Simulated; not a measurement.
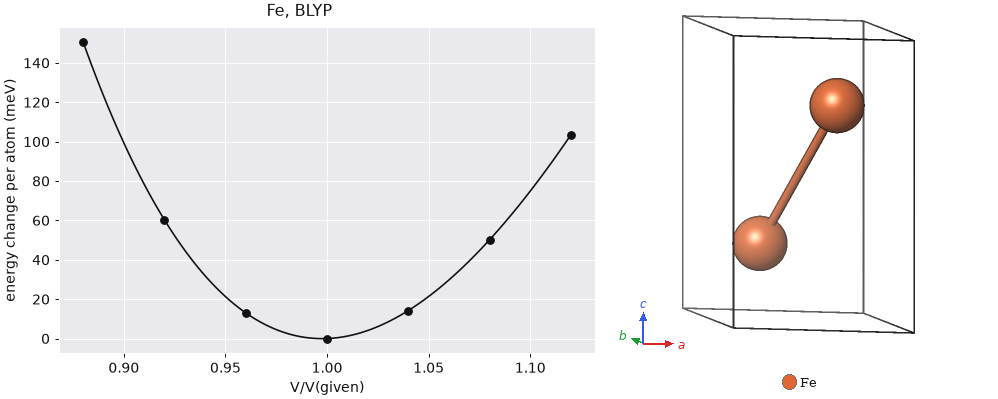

The figure shows the energy change per atom against V/V(given) for Fe, space group P6_3/mmc (No. 194). The conventional cell is drawn beside the plot.

Starting cell:
```xyz
2
Lattice="2.4965 0.0000 0.0000 -1.2483 2.1620 0.0000 0.0000 0.0000 3.9371" Properties=species:S:1:pos:R:3 pbc="T T T"
Fe    0.0000    1.4414    0.9843
Fe    1.2483    0.7207    2.9528
```

Method: plane-wave DFT, scalar-relativistic PAW made under PBE with cores redone for the functional, no dispersion; the given relaxed cell is scaled uniformly, energy at zero smearing counts from the unscaled cell, pressure at the given Fermi-Dirac smearing is positive in compression. Level: BLYP, no spin polarisation.

```json
{"setting": "wave cutoff", "value": "420 eV"}
{"setting": "smearing width", "value": "0.1 eV"}
{"setting": "k mesh", "value": "16×16×9"}
```

V(given) is 10.63 Å³/atom.

From this curve and the settings, what does the calculation give for the pressure at the same points?

The pressure falls from 43.94 GPa at V/V(given) 0.88 to −22.18 GPa at 1.12, and changes sign near 1.00.

| V/V(given) | pressure (GPa) |
| --- | --- |
| 0.88 | 43.94 |
| 0.92 | 25.85 |
| 0.96 | 11.45 |
| 1.00 | −0.02 |
| 1.04 | −9.16 |
| 1.08 | −16.43 |
| 1.12 | −22.18 |

Keep in mind: held non-magnetic: a magnetic state may lie lower.

Run times: 7 timed runs behind this (BLYP equation of state; inputs of 2 atoms) took 2.4 to 3.6 s of wall time each (median 3.1 s), on 2 threads (processor not recorded). The program was a development build.
